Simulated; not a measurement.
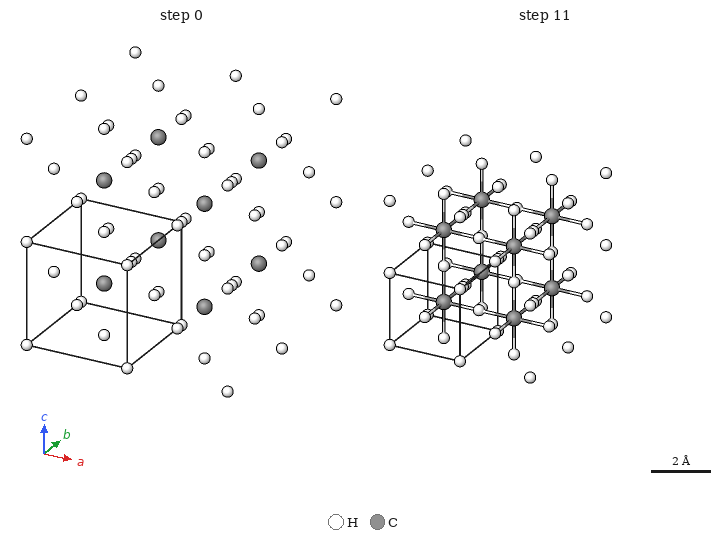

The structure of solid H4C (built on the Mn4N-221 type type) before (left) and after (right) a relaxation, at one scale.

A ball-and-stick model of the cell of the calculation, repeated 2 × 2 × 2 with one cell outlined, seen from a free direction.

These are results of DFT, PBEsol, plane waves, PAW, not measurements. Set-up: plane-wave cutoff 420 eV; k-point mesh 6 × 6 × 6; occupations fermi dirac; smearing width 0.03 eV; no spin polarisation; cell and atoms relaxed; force threshold 0.01 eV/Å; at most 120 steps.

**What changed between the two?**

The atoms keep their places relative to the cell (all moves are under 0.005 Å). The volume changes by −65.9 %, with a = b = c 3.935 → 2.750 Å (−30.1 %). Near-neighbour distances that change, for instance: C–H 1.968 → 1.375 Å. New bonds form, among them: C–H (1.97 → 1.38 Å). The space group stays Pm-3m (No. 221). Over 9 accepted moves (11 points after the start) the energy falls by 1235 meV per atom. All forces vanish by symmetry, so only the cell relaxes. Pressure: −21.14 GPa at the start and 0.01 GPa at the end. The SCF was repeated twice at an unchanged geometry on a basis and grid sized afresh for the cell, which shifted the energy by 2.2 meV per atom at most.

The PBEsol relaxation behind this (5 atoms in its input) needed 4.7 s of wall time on 2 threads of Arm Neoverse V2, with a peak memory of 0.28 GiB. Command: `dft run input.yaml --threads 2 --pin off --max-ram 2211MiB --backend cpu --events-out ev --progress --plain --runs-dir out`. The host was shared, so the time is rough. The program was a development build.
